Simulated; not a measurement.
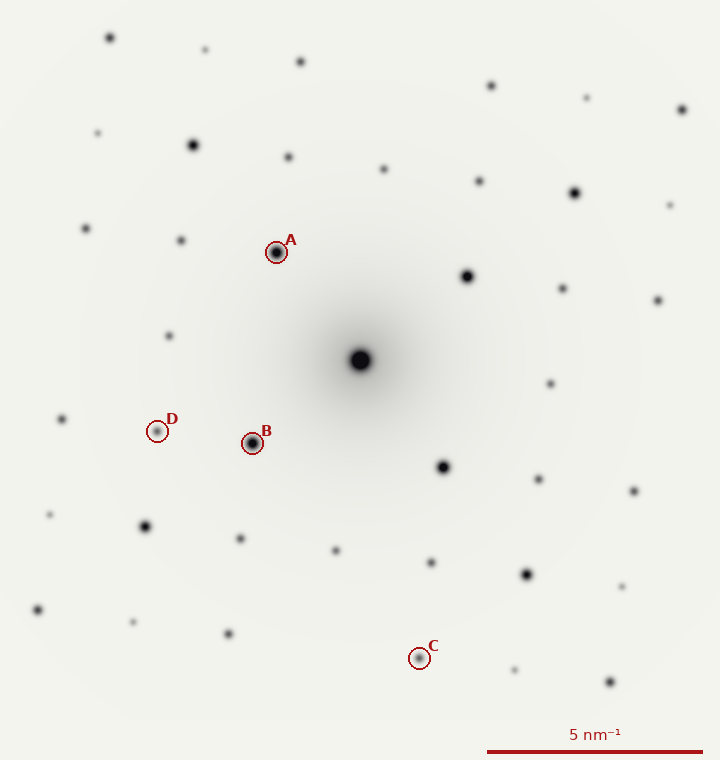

Computed electron diffraction pattern, 300 kV, single scattering only, B = 0.5 Å². The zone axis points towards the electron source and the pattern is seen from the source side.

VO2, space group P4_2/mnm (No. 136), a = 4.45 Å, c = 3.03 Å. Structure: the geometry relaxed with DFT, PAW plane waves, r2scan+U; the starting structure was generated, so it need not be a known form of this composition.

```csv
atom,site,symmetry,x,y,z
V,2a,m.mm,0.0000,0.0000,0.0000
O,4f,m.2m,0.3004,0.3004,0.0000
```

Spot A is indexed -1 -1 0 and spot B 1 -1 0.

Index the other marked spots.

Answer. C = −2A + B = 3 1 0 (d = 1.409 Å). D = (1/2)A + (3/2)B = 1 -2 0 (d = 1.992 Å).

Find the zone axis.

Answer. The cross product of A and B is parallel to [001]; every spot obeys hu + kv + lw = 0.

Run time: the run behind this (6 atoms in its input) took 1.8 min of wall time on 2 threads (processor not recorded). The program was a development build.
